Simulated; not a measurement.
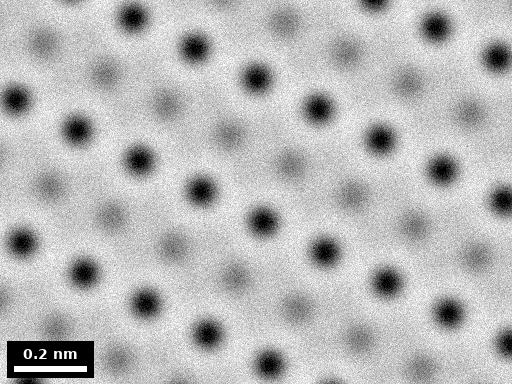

HRTEM-like image of LuP (P-6m2, No. 187). Simulated in the weak-phase-object approximation with neutral-atom potentials: 300 kV, Cs = 10 µm, defocus −53 Å (negative is underfocus), defocus spread 15 Å, aperture 1.62 1/Å. Shot noise was added. Atomic positions: the geometry relaxed at fixed volume with DFT PBEsol, scalar-relativistic, plane waves, PAW; the starting structure was generated, so it need not be a known form of this composition.

```cif
data_structure
_symmetry_space_group_name_H-M 'P-6m2'
_symmetry_Int_Tables_number 187
_cell_length_a 3.7946
_cell_length_b 3.7946
_cell_length_c 3.4489
_cell_angle_alpha 90.000
_cell_angle_beta 90.000
_cell_angle_gamma 120.000
_cell_volume 43.01
loop_
_atom_site_label
_atom_site_type_symbol
_atom_site_symmetry_multiplicity
_atom_site_Wyckoff_symbol
_atom_site_fract_x
_atom_site_fract_y
_atom_site_fract_z
_atom_site_occupancy
Lu1 Lu 1 a 0.00000 0.00000 0.00000 1
P1 P 1 f 0.66667 0.33333 0.50000 1
```

> Along which zone axis is the crystal seen: [211], [210], [100] or [102]? (Directions equivalent by symmetry count as one.)

[210]. The projected cells are 2.44 × 2.44 Å, 102° for [211]; 1.90 × 3.45 Å, 90° for [210]; 3.29 × 3.45 Å, 90° for [100]; 1.66 × 3.29 Å, 90° for [102], and the image repeats as the [210] one does.

The PBEsol fixed-volume relaxation behind this (2 atoms in its input) needed 14 s on 4 threads (processor not recorded). The program was a development build.
